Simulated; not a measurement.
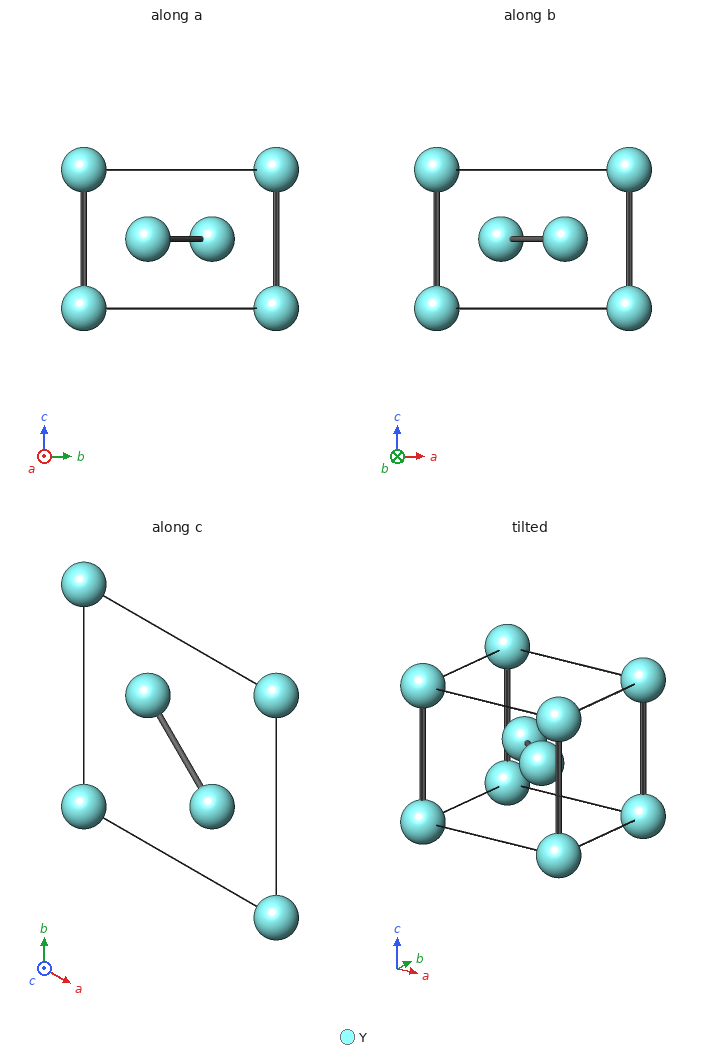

We look at a ball-and-stick model of the crystal along the a axis, along the b axis, along the c axis and slightly off an axis. The frame is the conventional unit cell; atoms at its boundary are shown with their periodic copies.

Lattice parameters: a = 5.926 Å, b = 5.926 Å, c = 3.701 Å, α = 90.00°, β = 90.00°, γ = 120.00°. Put a along x and b in the xy plane.

Q: Give the structure in the form of a POSCAR file.

A:
```
Y
1.0
     5.926    0.000    0.000
    -2.963    5.132    0.000
     0.000    0.000    3.701
Y
3
Direct
  0.0000 0.0000 0.0000
  0.3333 0.6667 0.5000
  0.6667 0.3333 0.5000
```

Origin of the cell: a structure type filled with this element by a generator (whether the element takes this form wasn't checked). Earlier steps of the study may have refined or changed the cell and positions. It was run through an electronic-structure code as a DFT input.

The revPBE equation of state behind this (3 atoms in its input) took 2.3 s of wall time on 2 threads of Arm Neoverse V2. The host was shared, so the time is rough. The program was a development build.
